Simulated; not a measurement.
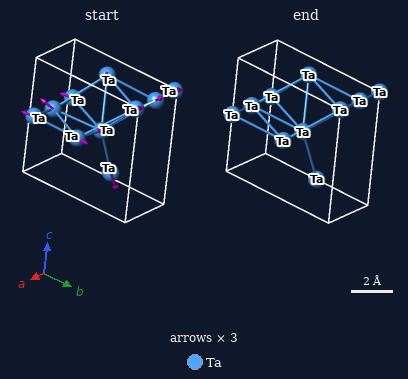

The structure of solid Ta (a generated structure, set up in P1) (coarse preliminary run) before (left) and after (right) a relaxation, at one scale. The purple arrows give the displacements (the part carried along by the change of the cell is left out), 3 times their true length.

Style: ball-and-stick. Shown: the cell of the calculation, reduced to other axes, slightly off an axis. Lengths and directions refer to the drawn axes.

Level of theory: DFT PBE, scalar-relativistic, plane waves, PAW.

Input
```yaml
crystal:
  lattice:
    - [-3.4451837585, 3.321119257, 3.3398554914]
    - [3.3315101369, -3.3357772907, 3.2408399035]
    - [3.3985313405, 3.2891248726, -3.3545135251]
  atoms:
    - { symbol: Ta, position: [0.0039668968, 0.0268180404, 0.0179831126] }
    - { symbol: Ta, position: [1.0061686055, 0.9619651544, 0.4990971584] }
    - { symbol: Ta, position: [0.0461781624, 0.5539746045, 0.9913324402] }
    - { symbol: Ta, position: [-0.0284697701, 0.5185691434, 0.4792472614] }
    - { symbol: Ta, position: [0.5257586407, 0.0042281836, 0.0098935941] }
    - { symbol: Ta, position: [0.4971306562, -0.0085013978, 0.506935442] }
    - { symbol: Ta, position: [0.4903197898, 0.4501854056, 0.0040518294] }
    - { symbol: Ta, position: [0.4589470186, 0.4927608658, 0.491459162] }
basis:
  ecutwfc: 420
kpoints:
  mp_grid: { grid: [6, 6, 6] }
hamiltonian:
  xc: pbe
scf:
  occupations: { method: gaussian, width: 0.2 }
  lower_state_search: "off"
output:
  forces: true
  stress: true
  eigenvalues: true
relax:
  adjacent_minimum: "off"
  f_tol: 0.025
  max_steps: 60
  cell: { stress_tol: 0.25 }
```

Command:
```bash
dft run input.yaml --threads 1 --pin off --max-ram 2560MiB --backend cpu --events-out ev --progress --plain --runs-dir out
```

### Summarise the run.

The run was cut off at its time limit before it had confirmed the relaxation, so the last structure need not be the relaxed one. The atom that moves furthest relative to the cell is Ta3 (0.37 Å roughly along [−1 0 −1]). Cell: a 5.650 → 5.747 Å (+1.7 %), b 5.721 → 5.747 Å (+0.5 %), c 5.798 → 5.748 Å (−0.9 %), α 108.5° → 109.5°, β 109.8° → 109.5°, γ 108.9° → 109.5°. Volume −0.1 %. Among the contacts that change: Ta2–Ta4 2.434 → 2.874 Å, Ta2–Ta4 (another image) 3.296 → 2.874 Å, Ta4–Ta7 3.693 → 3.318 Å, Ta4–Ta7 (another image) 2.948 → 3.318 Å. The space group (tolerance 0.01 Å) goes from P1 (No. 1) to Im-3m (No. 229). After 4 geometry steps the energy has fallen by 287 meV per atom. The largest force component goes from 3.1 to 0.00046 eV/Å. Pressure: 5.71 GPa at the start and −0.01 GPa at the end. Cost: 9.8 min on 1 thread of Arm Neoverse V2 (shared host), peak memory 0.88 GiB.
